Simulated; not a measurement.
Single-point calculation of Al48N47 (charge +2) (part 2 of 2)

Continued. System: Al48N47 (defect cell, 95 atoms in the cell, total charge +2). Method: DFT, HSE06, PAW, plane waves; cutoff 420 eV, 1×1×1 k-mesh, Fermi–Dirac smearing of 0.01 eV.

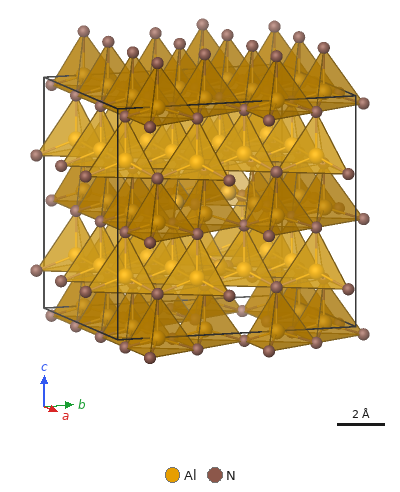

The structure (polyhedral view of the cell of the calculation, seen slightly off an axis; polyhedra are completed across the faces of the cell).

**The program's output, continued**
```
SCF iter   1: F=—  HF=-44014.388005 eV  |F-HF|=—  |Δ(HF+E_count)|=         —  Δρ=1.49e-5 (↑1.40e-5 ↓1.49e-5)  dr2=4.08e-6  dr2_m=3.08e-7  M=1.000 μB ∫|m|=1.067 μB  β_m=0.30  ethr=1.89e-7  ⟨swp⟩=13.5  Hψ=1537  notcnv=0
preconditioner: auto → none  [insulator: Δε(μ)=1.859 eV  Ē_g=14.979 eV  σ=0.010 eV  W_gap=1.00  n_scr=206 (ndim 8)  ℏωp=22.8 eV  f_vac=0.000  D(μ)=0.00/eV (n_scr^D=0)]
SCF iter   2: F=—  HF=-44014.388009 eV  |F-HF|=—  |Δ(HF+E_count)|=   4.41e-6  Δρ=1.22e-5 (↑1.11e-5 ↓1.22e-5)  dr2=2.80e-6  dr2_m=1.98e-7  M=1.000 μB ∫|m|=1.067 μB  β_m=0.57  ethr=1.01e-9  ⟨swp⟩=7.5  Hψ=1726  notcnv=0  defer=2
SCF iter   3: F=—  HF=-44014.388011 eV  |F-HF|=—  |Δ(HF+E_count)|=   1.12e-6  Δρ=6.62e-6 (↑6.62e-6 ↓4.97e-6)  dr2=1.47e-6  dr2_m=4.58e-8  M=1.000 μB ∫|m|=1.067 μB  β_m=0.51  ethr=7.38e-10  ⟨swp⟩=8.0  Hψ=1311  notcnv=0  defer=6
SCF iter   4: F=—  HF=-44014.388010 eV  |F-HF|=—  |Δ(HF+E_count)|=   3.06e-7  Δρ=3.46e-6 (↑3.46e-6 ↓2.38e-6)  dr2=1.70e-7  dr2_m=2.04e-8  M=1.000 μB ∫|m|=1.067 μB  β_m=0.64  ethr=3.76e-10  ⟨swp⟩=4.5  Hψ=1056  notcnv=0  defer=16
SCF iter   5: F=—  HF=-44014.388010 eV  |F-HF|=—  |Δ(HF+E_count)|=   6.82e-8  Δρ=1.30e-6 (↑5.97e-7 ↓1.30e-6)  dr2=5.05e-8  dr2_m=2.95e-9  M=1.000 μB ∫|m|=1.067 μB  β_m=0.55  ethr=4.41e-11  ⟨swp⟩=7.5  Hψ=1667  notcnv=0  defer=15
SCF iter   6: F=—  HF=-44014.388010 eV  |F-HF|=—  |Δ(HF+E_count)|=   1.25e-8  Δρ=5.11e-7 (↑4.30e-7 ↓5.11e-7)  dr2=2.04e-9  dr2_m=1.29e-9  M=1.000 μB ∫|m|=1.067 μB  β_m=0.70  ethr=1.30e-11  ⟨swp⟩=4.0  Hψ=1128  notcnv=0  defer=27
SCF iter   7: F=—  HF=-44014.388010 eV  |F-HF|=—  |Δ(HF+E_count)|=   2.06e-9  Δρ=2.72e-7 (↑2.72e-7 ↓1.04e-7)  dr2=1.41e-9  dr2_m=1.65e-10  M=1.000 μB ∫|m|=1.067 μB  β_m=0.74  ethr=1.16e-12 (applied; sched 1.00e-12)  ⟨swp⟩=11.0  Hψ=1122  notcnv=0
SCF iter   8: F=-44014.388010 eV  HF=-44014.388010 eV  |F-HF|=3.13e-10  |Δ(HF+E_count)|=  1.75e-10  Δρ=9.10e-8 (↑6.35e-8 ↓9.10e-8)  dr2=3.52e-10  dr2_m=2.05e-11  M=1.000 μB ∫|m|=1.067 μB  ethr=1.17e-12 (applied; sched 1.00e-12)  ⟨swp⟩=10.0  Hψ=968  notcnv=0
SCF 3 converged in 8 iterations: F = -44014.388010 eV  dr2 = 3.52e-10
  Residual-converged pass: ⟨swp⟩=3.0  Hψ=1148  notcnv=0  max |occ|·‖R‖ = 2.1e-7 eV (tolerance 2.7e-7 eV)  dr2=4.73e-10  dr2_m=2.35e-11  dr2_onsite=1.42e-11  max |Δocc| = 0.0e0
hybrid outer 2: dexx = +2.216e-6 eV, tail = 6.59e-9 eV, Δε = 1.63e-3 eV (about 1.37e-5 eV left of the loop's levels), ΔF = 3.47e-3 eV/Å (tail 1.32e-4)
NSCF: frozen V_eff on 1 k-points
this state was not tested for a lower state beside it, because the functional holds exact exchange (a hybrid, or Hartree-Fock), whose exchange loop this test does not read (fock_operator); the stability check (scf.self_checks: high) cannot read this state: a pseudopotential is PAW: the check reads norm-conserving sets alone
hybrid SCF converged: 2 outer / 13 inner (+9 warm-up), last move |dexx| = 2.22e-6 eV, tail = 6.59e-9 eV
Magnetization: 1.0000 μB (189.0000 up, 188.0000 down)
Absolute magnetization: 1.0712 μB (∫|ρ↑−ρ↓|, with the PAW one-centre terms)
Spin contamination: 0.0024 ħ² per cell (⟨S²⟩ above its minimum at these occupations)
Per-site moments (μB) at R_I (Å): [(-2.66573500259471e-5, 0.777877110852029), (8.405512363211633e-7, 0.779345561662619), (-7.475387685066302e-6, 0.7770154701546831), (-1.1348936650341312e-5, 0.7781398538856409), (-9.094404498532327e-7, 0.77872151711654), (-9.608643579853125e-6, 0.7805870150308243), (-5.9755788477734275e-5, 0.7747118279675117), (0.000269656659363473, 0.776620984721929), (-7.4702774
Free energy (F): -44014.388010 eV
Harris-Foulkes:  -44014.388010 eV  (|F-HF|=3.13e-10)
Internal energy: -44014.388010 eV  (E = F + TS)
E sigma→0 (E₀):  -44014.388010 eV
Fermi energy:    7.694021 eV
--- Per-component energies (eV) ---
  E_band       = 153.120501
  E_kinetic    = 7513.708140
  E_local      = -10903.099178  (includes V_loc(G=0)·N_el)
  E_nonlocal   = 2554.219149
  E_hartree    = 3853.026388
  E_xc         = -3899.190911
  E_vxc        = -4089.968952  (∫ρ·V_xc dr)
  E_exx        = -842.294848  (= α·E_x^exact, valence–valence)
  E_paw        = -28521.726488  (= ΣΔE_a)
  E_vpaw       = -943.207648  (= ΣTr[D̂ρ^β])
  E_aug_tail   = 0.004513  (compensation charges beyond the density's cutoff)
  E_ewald      = -13765.841165
  E_core_change = -3.193601  (= ΣΔE_core)
  E_smearing   = -0.000000  (= −TS)
  E_closure    = -0.000009  (closes the sum)
  E_deformation_potential = 34.074370  (in the stress; not in F)
  Σ components = -44014.388010   (vs F -44014.388010, Δ=-7.28e-12)
--- Forces (eV/Å), atoms counted from 1 ---
  atom   1  Al    -0.00478469     0.00076039     0.01061673
  atom   2  Al    -0.00536880     0.00121758     0.00829746
  atom   3  Al    -0.00021750    -0.01174473     0.00457032
  atom   4  Al     0.00026346    -0.01026148     0.00893852
  atom   5  Al    -0.00018502     0.00177419     0.00053547
  atom   6  Al    -0.00013197     0.00159240     0.01123265
  atom   7  Al    -0.01678106    -0.02326520    -0.00802428
  atom   8  Al    -0.01335553    -0.01572043     0.02291313
  atom   9  Al    -0.02125949    -0.00747543    -0.01028086
  atom  10  Al    -0.01338161    -0.00918217     0.02411289
  atom  11  Al     0.00081244     0.00668407    -0.00205756
  atom  12  Al    -0.00023590     0.00694670     0.01223660
  atom  13  Al     0.00514368     0.00099396     0.01018161
  atom  14  Al     0.00663124     0.00145073     0.00882302
  atom  15  Al     0.01817225    -0.02245966    -0.00910349
  atom  16  Al     0.01465119    -0.01462708     0.02364785
  atom  17  Al     0.00013302    -0.00168847    -0.23843276
  atom  18  Al     0.00043760    -0.00035939     0.01999349
  atom  19  Al    -0.00912557     0.02699454    -0.01224503
  atom  20  Al    -0.00599126     0.01952257     0.02454743
  atom  21  Al     0.02169439    -0.00938076    -0.01080037
  atom  22  Al     0.01269234    -0.00890948     0.02431093
  atom  23  Al     0.00913163     0.02655460    -0.00949723
  atom  24  Al     0.00496757     0.01829022     0.02484798
  atom  25  Al    -0.00084477    -0.00762477    -0.00252584
  atom  26  Al    -0.00092404    -0.00131712     0.00574214
  atom  27  Al    -0.02113561    -0.02324552     0.00082240
  atom  28  Al    -0.00405930    -0.00338518     0.00346592
  atom  29  Al    -0.01996718    -0.01638977     0.00496060
  atom  30  Al    -0.00687880    -0.00607102    -0.00051137
  atom  31  Al    -0.00187334     0.01046631     0.00508322
  atom  32  Al    -0.00147930    -0.00008999    -0.00003725
  atom  33  Al     0.02008221    -0.02551210     0.00173473
  atom  34  Al     0.00324628    -0.00290588     0.00386987
  atom  35  Al    -0.00172109    -0.25538443     0.08483794
  atom  36  Al     0.00006098    -0.02984650    -0.01298059
  atom  37  Al    -0.22033413     0.12868940     0.08653084
  atom  38  Al    -0.02551036     0.01640830    -0.01331897
  atom  39  Al    -0.01605632     0.03180593     0.00177420
  atom  40  Al    -0.00270259     0.00635545     0.00386304
  atom  41  Al     0.01960711    -0.01544671     0.00395200
  atom  42  Al     0.00549150    -0.00676853     0.00058669
  atom  43  Al     0.21734733     0.12967781     0.08615687
  atom  44  Al     0.02363993     0.01653614    -0.01468995
  atom  45  Al    -0.00037614     0.02192383     0.00418588
  atom  46  Al    -0.00076332     0.00917802     0.00249586
  atom  47  Al     0.01192462     0.03155065     0.00027264
  atom  48  Al     0.00067987     0.00668595     0.00333980
  atom  49  N     -0.00002375     0.00598519    -0.00318076
  atom  50  N     -0.00061733     0.00747301    -0.00281093
  atom  51  N      0.00325723     0.01279661    -0.00013621
  atom  52  N      0.00361338     0.01073693    -0.01098673
  atom  53  N      0.01372881     0.01284602     0.00221289
  atom  54  N      0.00925916     0.00880983    -0.01387938
  atom  55  N      0.00156930    -0.00970659     0.00182644
  atom  56  N      0.00036094    -0.00967302    -0.02095750
  atom  57  N     -0.00392159     0.01193359    -0.00018573
  atom  58  N     -0.00427927     0.01192385    -0.01245111
  atom  59  N     -0.00067584     0.11859785     0.02597264
  atom  60  N      0.00115782     0.02695471    -0.10596731
  atom  61  N      0.09898376    -0.05971794     0.02432628
  atom  62  N      0.02108434    -0.01441137    -0.10290298
  atom  63  N      0.00809750    -0.00701366    -0.00063289
  atom  64  N      0.00737025    -0.00635363    -0.01233689
  atom  65  N     -0.01375198     0.01260638     0.00108002
  atom  66  N     -0.00848461     0.00850983    -0.01502521
  atom  67  N     -0.09749899    -0.06068041     0.02565014
  atom  68  N     -0.02108159    -0.01305289    -0.10647268
  atom  69  N     -0.00013678    -0.01656845     0.00250438
  atom  70  N     -0.00038670    -0.01035683    -0.01709600
  atom  71  N     -0.00727495    -0.00690039     0.00001162
  atom  72  N     -0.00755845    -0.00648499    -0.01265546
  atom  73  N      0.01198984    -0.00791421     0.01546200
  atom  74  N      0.00183559    -0.00353200    -0.00527278
  atom  75  N      0.00093722     0.01517060     0.00943283
  atom  76  N      0.00039541     0.00424793    -0.00426700
  atom  77  N      0.00085090    -0.00334358     0.00995351
  atom  78  N      0.00024738    -0.00248321    -0.00628155
  atom  79  N      0.08519346     0.06601551     0.03355838
  atom  80  N      0.01645763     0.00948299    -0.01445338
  atom  81  N      0.08894803     0.04493723     0.03605495
  atom  82  N      0.01576986     0.01153073    -0.01540601
  atom  83  N      0.00113716    -0.01654326     0.01096975
  atom  84  N     -0.00006118    -0.00496722    -0.00646128
  atom  85  N     -0.00993398    -0.01093919     0.01598226
  atom  86  N     -0.00266171    -0.00341760    -0.00568678
  atom  87  N     -0.08348194     0.06724811     0.03358858
  atom  88  N     -0.01497132     0.01035244    -0.01580048
  atom  89  N      0.00070568     0.00011024     0.01090231
  atom  90  N      0.01498394    -0.10808444     0.03242117
  atom  91  N      0.00109478    -0.01968525    -0.01627267
  atom  92  N     -0.08635692     0.04863741     0.03365500
  atom  93  N     -0.01229084     0.01135885    -0.01460102
  atom  94  N     -0.01443691    -0.10929973     0.03322161
  atom  95  N     -0.00049923    -0.02009157    -0.01613571
  max |Σ_I F_I| component: 5.54e-4 eV/Å
--- Charged-cell corrections in eV (Makov–Payne, q = +2.000 e, ε = 8.500) ---
  F (periodic)     = -44014.388010  (uncorrected; the corrections below are reported, never added to it)
  E_corr1          = +0.954852  (monopole, q²α_M/2εL)
  F Makov-Payne    = -44013.433158  (F + E_corr1; no measured alignment; for a localised charge, not one spread in a band: unchecked)
--- Band table (eV) ---
  k-point 0 ↑: bands = ["-10.3247", "-9.9283", "-9.8818", "-9.7854", "-9.4704", "-9.4413", "-9.3908", "-9.2314", "-9.0954", "-9.0280", ... 74 levels left out ..., "1.7837", "1.8016", "1.9038", "2.0061", "2.1908", "2.2700", "2.3118", "2.3545", "2.4199", "2.4532", "2.5135", "2.5400", "2.5810", "2.6672", "2.6984", "2.8154", "2.8436", "2.9545", "2.9655", "3.0298", "3.0747", "3.2668", "3.3094", "3.3645", "3.3889", "3.4137", "3.4675", "3.4927", "3.5358",
      "3.5799", "3.6018", "3.6311", "3.6605", "3.6824", "3.7123", "3.7292", "3.7610", "3.7940", "3.8598", "3.8848", "3.9392", "3.9614", "4.0074", "4.0237", "4.1032", "4.1572", "4.2166", "4.2659", "4.3057", "4.3111", "4.3670", "4.4024", "4.4051", "4.4391", "4.4590", "4.4931", "4.5215", "4.5308", "4.5533", "4.6057", "4.6328", "4.6501", "4.6827", "4.7193", "4.7323", "4.7649", "4.7797", "4.8027", "4.8188",
      "4.8587", "4.8878", "4.9184", "4.9507", "4.9809", "5.0110", "5.0221", "5.0464", "5.0702", "5.1034", "5.1488", "5.1761", "5.1933", "5.2013", "5.2330", "5.2466", "5.2625", "5.2911", "5.3060", "5.3241", "5.3389", "5.3507", "5.3583", "5.3832", "5.4014", "5.4093", "5.4760", "5.4891", "5.5660", "5.5776", "5.6076", "5.7483", "5.7789", "5.8627", "5.9680", "6.7639", "11.3462", "11.3679", "11.4566", "12.4739",
      "12.7706", "12.8446", "12.9093", "12.9599", "13.0497", "13.1485", "13.2100", "13.2620", "13.4155", "13.5145", "13.5394", "13.6116", "13.6661", "13.6978", "13.7202", "13.7617", "13.7818", "13.8191", "13.8523", "13.8973", "13.9175", "13.9419", "13.9967", "14.0116", "14.0386", "14.0656", "14.1761", "14.2129", "14.3588", "14.3687", "14.4147", "14.5104", "14.5574", "14.7357", "14.7698", "14.8544", "14.8856", "14.9117", "14.9835", "15.0875",
      "15.1681", "15.2525", "15.4761", "15.5671", "15.6641", "15.7480", "15.8633", "15.9615", "16.0649", "16.1072", "16.1478", "16.2389", "16.2703", "16.3145", "16.4016", "16.4438", "16.4867", "16.5142", "16.5909", "16.6354", "16.6876", "16.7100", "16.7369", "16.7512", "16.7615", "16.7877", "16.8471", "16.8773", "16.9373", "17.0067", "17.1645", "17.2361", "17.3364", "17.3648", "17.4161", "17.4774", "17.5322", "17.5646", "17.6067", "17.6187",
      "17.6583", "17.6903", "17.7316", "17.7626", "17.7991", "17.8333", "17.8407", "17.8950", "17.9044", "17.9484", "18.0514"]
  k-point 0 ↓: bands = ["-10.3087", "-9.9150", "-9.8654", "-9.7669", "-9.4570", "-9.4269", "-9.3756", "-9.2146", "-9.0731", "-9.0167", ... 74 levels left out ..., "1.7948", "1.8251", "1.9218", "2.0212", "2.2016", "2.2829", "2.3248", "2.3733", "2.4364", "2.4761", "2.5271", "2.5625", "2.6036", "2.6814", "2.7146", "2.8347", "2.8688", "2.9739", "2.9793", "3.0463", "3.0953", "3.2811", "3.3247", "3.3850", "3.4089", "3.4331", "3.4946", "3.5047", "3.5540",
      "3.6052", "3.6223", "3.6448", "3.6710", "3.6944", "3.7262", "3.7425", "3.7716", "3.8043", "3.8775", "3.9006", "3.9526", "3.9779", "4.0215", "4.0375", "4.1178", "4.1735", "4.2258", "4.2815", "4.3210", "4.3308", "4.3835", "4.4144", "4.4207", "4.4510", "4.4806", "4.5127", "4.5345", "4.5469", "4.5699", "4.6171", "4.6455", "4.6630", "4.6933", "4.7322", "4.7455", "4.7755", "4.7907", "4.8170", "4.8308",
      "4.8744", "4.9002", "4.9383", "4.9622", "4.9958", "5.0250", "5.0387", "5.0593", "5.0843", "5.1186", "5.1659", "5.1880", "5.2005", "5.2150", "5.2419", "5.2568", "5.2720", "5.3002", "5.3121", "5.3286", "5.3436", "5.3589", "5.3642", "5.3929", "5.4071", "5.4160", "5.4907", "5.4951", "5.5762", "5.5855", "5.6154", "5.7571", "5.7856", "5.8687", "5.9741", "8.6241", "11.8839", "11.9592", "11.9814", "12.4980",
      "12.7810", "12.8645", "12.9469", "12.9823", "13.0748", "13.1636", "13.2243", "13.2791", "13.4266", "13.5232", "13.5501", "13.6205", "13.6776", "13.7064", "13.7251", "13.7735", "13.7908", "13.8323", "13.8669", "13.9055", "13.9260", "13.9597", "14.0068", "14.0239", "14.0560", "14.0817", "14.2063", "14.2435", "14.3743", "14.4050", "14.4603", "14.5421", "14.5972", "14.7514", "14.7867", "14.8633", "14.9030", "14.9237", "15.0069", "15.1288",
      "15.2189", "15.3079", "15.5334", "15.6037", "15.6917", "15.7734", "15.8819", "15.9755", "16.0887", "16.1178", "16.1671", "16.2526", "16.2867", "16.3298", "16.4161", "16.4596", "16.5009", "16.5339", "16.6031", "16.6497", "16.7003", "16.7249", "16.7523", "16.7656", "16.7710", "16.7981", "16.8569", "16.8970", "16.9606", "17.0309", "17.1915", "17.2532", "17.3506", "17.3799", "17.4321", "17.4933", "17.5493", "17.5724", "17.6179", "17.6286",
      "17.6720", "17.7066", "17.7450", "17.7735", "17.8119", "17.8472", "17.8531", "17.9034", "17.9219", "17.9613", "18.0686"]
--- Löwdin populations: 95 sites ---
  site symbol       q [e]    m [muB]
     0     Al      1.8533    -0.0002
     1     Al      1.8554     0.0002
     2     Al      1.8525    -0.0001
     3     Al      1.8547    -0.0000
     4     Al      1.8531    -0.0001
     5     Al      1.8546     0.0000
     6     Al      1.8468    -0.0013
     7     Al      1.8547     0.0013
     8     Al      1.8470    -0.0014
     9     Al      1.8546     0.0015
    10     Al      1.8534    -0.0001
    11     Al      1.8541     0.0002
    12     Al      1.8532    -0.0002
    13     Al      1.8554     0.0002
    14     Al      1.8467    -0.0013
    15     Al      1.8547     0.0013
    16     Al      1.8878     0.0892
    17     Al      1.8634    -0.0008
    18     Al      1.8468    -0.0014
    19     Al      1.8545     0.0014
    20     Al      1.8469    -0.0013
    21     Al      1.8546     0.0014
    22     Al      1.8467    -0.0014
    23     Al      1.8544     0.0014
    24     Al      1.8531     0.0002
    25     Al      1.8536     0.0000
    26     Al      1.8575     0.0036
    27     Al      1.8533    -0.0000
    28     Al      1.8483    -0.0015
    29     Al      1.8504     0.0001
    30     Al      1.8619     0.0081
    31     Al      1.8534    -0.0001
    32     Al      1.8577     0.0035
    33     Al      1.8533    -0.0001
    34     Al      1.9319     0.1710
    35     Al      1.8549     0.0027
    36     Al      1.9363     0.1811
    37     Al      1.8556     0.0029
    38     Al      1.8575     0.0041
    39     Al      1.8540    -0.0001
    40     Al      1.8476    -0.0016
    41     Al      1.8503     0.0000
    42     Al      1.9383     0.1814
    43     Al      1.8554     0.0028
    44     Al      1.8495    -0.0014
    45     Al      1.8512     0.0000
    46     Al      1.8584     0.0042
    47     Al      1.8540    -0.0001
    48      N      6.0553     0.0001
    49      N      6.0534     0.0001
    50      N      6.0558     0.0005
    51      N      6.0528     0.0003
    52      N      6.0573    -0.0001
    53      N      6.0559     0.0001
    54      N      6.0566     0.0009
    55      N      6.0522     0.0005
    56      N      6.0559     0.0004
    57      N      6.0528     0.0002
    58      N      6.0504     0.0205
    59      N      6.0403     0.0315
    60      N      6.0506     0.0209
    61      N      6.0403     0.0322
    62      N      6.0558     0.0006
    63      N      6.0530     0.0004
    64      N      6.0572     0.0002
    65      N      6.0560    -0.0000
    66      N      6.0510     0.0206
    67      N      6.0400     0.0327
    68      N      6.0573     0.0002
    69      N      6.0561     0.0000
    70      N      6.0559     0.0005
    71      N      6.0530     0.0003
    72      N      6.0543     0.0034
    73      N      6.0543     0.0000
    74      N      6.0559     0.0005
    75      N      6.0551     0.0001
    76      N      6.0533     0.0002
    77      N      6.0543     0.0002
    78      N      6.0472     0.0213
    79      N      6.0558     0.0023
    80      N      6.0474     0.0201
    81      N      6.0554     0.0024
    82      N      6.0509     0.0005
    83      N      6.0535     0.0003
    84      N      6.0541     0.0033
    85      N      6.0543     0.0000
    86      N      6.0476     0.0203
    87      N      6.0557     0.0024
    88      N      6.0428    -0.0005
    89      N      6.0465     0.0209
    90      N      6.0553     0.0024
    91      N      6.0474     0.0205
    92      N      6.0554     0.0025
    93      N      6.0460     0.0220
    94      N      6.0553     0.0025
  spilling = 0.008756 (of n_electrons = 377.000000)
```

**Results in brief**

```json
{"quantity": "outcome", "value": "converged"}
{"quantity": "electrons treated", "value": "377"}
{"quantity": "free energy", "value": "−44014.3880 eV"}
{"quantity": "Fermi energy", "value": "7.694 eV"}
{"quantity": "net moment of the cell", "value": "1.00 μB"}
{"quantity": "largest force (length of the vector)", "value": "0.269 eV/Å"}
{"quantity": "hardware", "value": "8 threads of Arm Neoverse-V2, 18 GiB of memory available, shared host"}
{"quantity": "wall time", "value": "9 min (CPU time 69 min)"}
{"quantity": "peak memory", "value": "5.4 GiB"}
```

**Notes**

Warnings of the run: no lower state was ruled out. The k-point mesh may be coarse for a cell of this size, so the results may not be converged.
